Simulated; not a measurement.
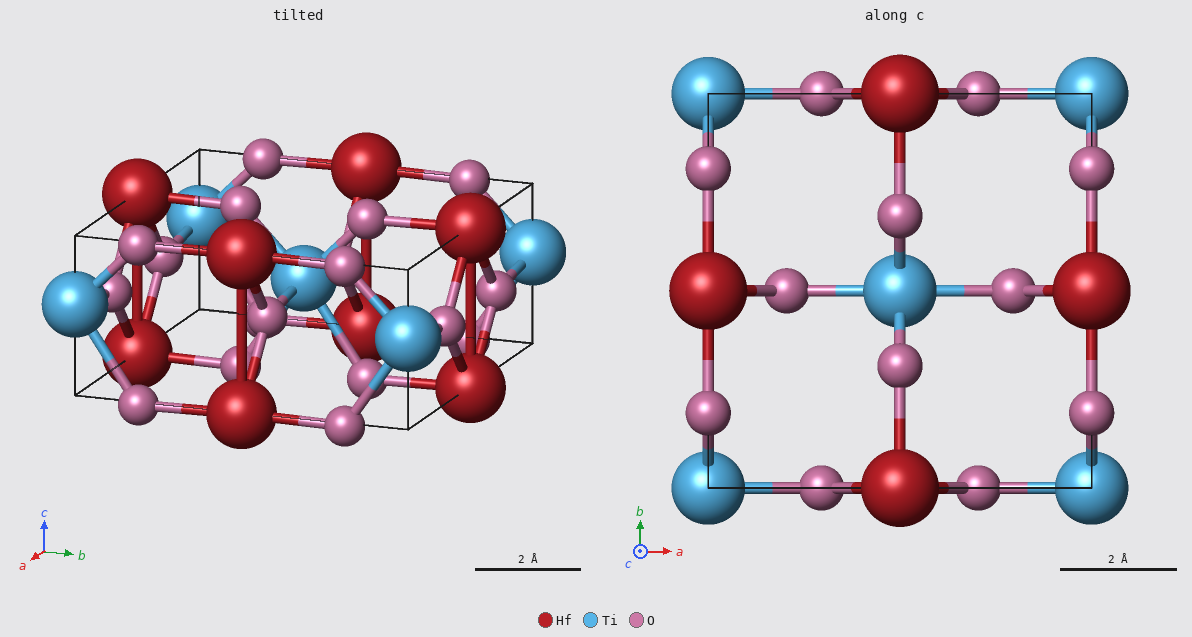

Shown here is a ball-and-stick view of the crystal, taken slightly off an axis and along the c axis. The conventional unit cell is drawn as a box.

HfTiO4, space group Cmm2 (No. 35), a = 6.631 Å, b = 6.820 Å, c = 3.165 Å, α = 90.00°, β = 90.00°, γ = 90.00°. The initial geometry was a structure type filled with these elements by a generator (whether the compound takes this form wasn't checked). Earlier steps of the study, as a rule a relaxation of our own, may have changed the cell and positions, so they can lie some per cent off the listed ones. The program was used for an electronic-structure calculation on it.

This one geometry was computed with an electronic-structure code (DFT, plane waves, PAW) at three levels of theory: PBE+U (U_eff = 4.00 eV on Ti d), PBE and r2SCAN.

Which level gives the highest pressure at this volume, and what does that say about its equilibrium volume?

Answer. Highest: PBE+U (U_eff = 4.00 eV on Ti d) (1.4 GPa), which points to the largest equilibrium volume. Lowest, with the smallest volume: r2SCAN (-5.0 GPa). Levels within 0.5 GPa of each other can't be told apart.

How does the band gap change with the level of theory?

Answer. PBE: a gap of 2.76 eV, indirect; PBE+U (U_eff = 4.00 eV on Ti d): a gap of 3.10 eV, indirect; r2SCAN: a gap of 3.13 eV, indirect.

Collect the results in a table.

Answer.
| level | cutoff (eV) | k-mesh of the run's cell | gap (eV) | pressure (GPa) |
| --- | --- | --- | --- | --- |
| PBE+U (U_eff = 4.00 eV on Ti d) | 420 | 6×6×8 | 3.10 | 1.4 |
| PBE | 420 | 6×6×8 | 2.76 | 0.0 |
| r2SCAN | 500 | 6×6×8 | 3.13 | -5.0 |

Gaps are taken on the k-mesh, the band path or extra points of each run.

Wall-clock times with 6 atoms in the input: PBE+U single point, 35 s; PBE single point, 42 s; r2SCAN single point, 43 s. They ran on 4 threads of Intel Xeon Platinum 8375C (Ice Lake). Launch command: `dft run input.yaml --threads 4 --pin off --max-ram 8192MiB --backend cpu --events-out ev --progress --plain --runs-dir out`. Each time covers all that its run computed. The hosts were shared, so the times are rough. The program was a development build.
